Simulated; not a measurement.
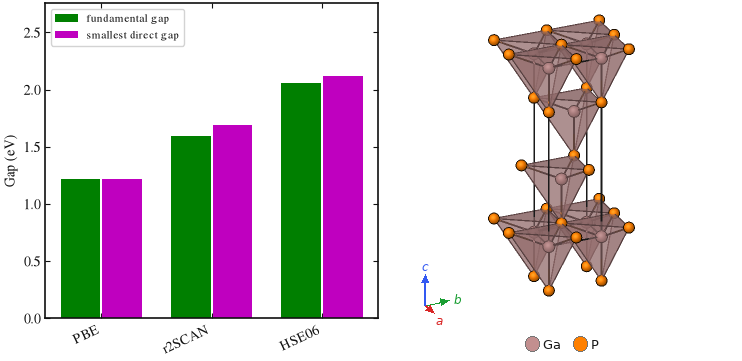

Gaps of GaP, space group R3m, 2 atoms in the cell, zincblende type, shear (111) strain +5.0%, at several levels of theory on one cell (plane waves and PAW; edges over the mesh and the special points).

How does the gap depend on the level, and does its kind change?

Answer. In rising order: PBE 1.21 eV, r2SCAN 1.59 eV and HSE06 2.05 eV. It is direct in PBE and indirect in the others.

Wall times with 2 atoms in the input: PBE single point, 3.1 s; r2SCAN single point, 7.2 s; HSE06 single point, 98 s. They ran on 2 threads (processor not recorded). This isn't a like-for-like benchmark. The program was a development build.
